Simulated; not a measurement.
System: ScPt, space group Pm-3m (No. 221) (cell built by us, not taken from a database).

Input file:
```
crystal:
  lattice:
    - [3.2612512362, 0.0, 0.0]
    - [0.0, 3.2612512362, 0.0]
    - [0.0, 0.0, 3.2612512362]
  atoms:
    - { symbol: Sc, position: [0.0, 0.0, 0.0] }
    - { symbol: Pt, position: [0.5, 0.5, 0.5] }
basis:
  ecutwfc: 420
  ecutrho_ratio: 4
kpoints:
  mp_grid: { grid: [10, 10, 10] }
hamiltonian:
  xc: pbesol
scf:
  occupations: { method: gaussian, width: 0.15 }
output: {}
phonons:
  method: fd
  supercell: [2, 2, 2]
  qpath:
    path:
      - [[0.0, 0.0, 0.0], [0.0, 0.5, 0.0], [0.5, 0.5, 0.0], [0.0, 0.0, 0.0], [0.5, 0.5, 0.5], [0.0, 0.5, 0.0]]
      - [[0.5, 0.5, 0.5], [0.5, 0.5, 0.0]]
    npoints: 6
  temperatures: { t_min: 0, t_max: 1000, t_step: 100 }
```

Run as:
```bash
dft run input.yaml --threads 4 --pin off --max-ram 8192MiB --backend cpu --events-out ev --progress --plain --runs-dir out
```

Computed with an electronic-structure code: plane-wave density functional theory, PAW datasets, Gaussian smearing 0.15 eV: harmonic lattice thermodynamics at fixed volume from displacements in the supercell given. Level: PBEsol, no spin polarisation.

```csv
setting,value
PAW set,soft_2
wave cutoff,420 eV
k mesh of unit cell,10×10×10
supercell,"(2, 2, 2)"
```

Describe the result: the phonon free energy against temperature. The temperature takes the values 100, 200, 300, 400, 500, 600, 700, 800, 900, 1000 K.

The phonon free energy falls from 15 meV/atom at temperature 100 K to −496 meV/atom at 1000 K. The zero point phonon energy is 24.1 meV/atom.

```csv
temperature (K),phonon free energy (meV/atom)
100,15
200,-14
300,-54
400,-103
500,-158
600,-218
700,-282
800,-350
900,-422
1000,-496
```

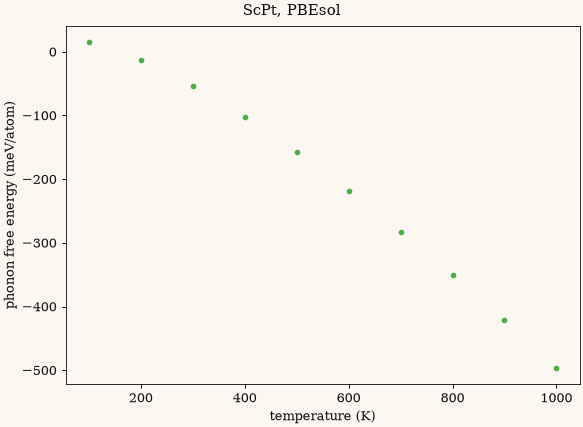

Keep in mind: a metal or a gap under 0.1 eV, low and unstable modes depend on mesh and smearing.

Time and hardware: the PBEsol phonon run behind this took 47 s of wall time on 4 threads of Arm Neoverse V2, with a peak memory of 1.7 GiB. The host was shared, so the time is rough. The program was a development build.
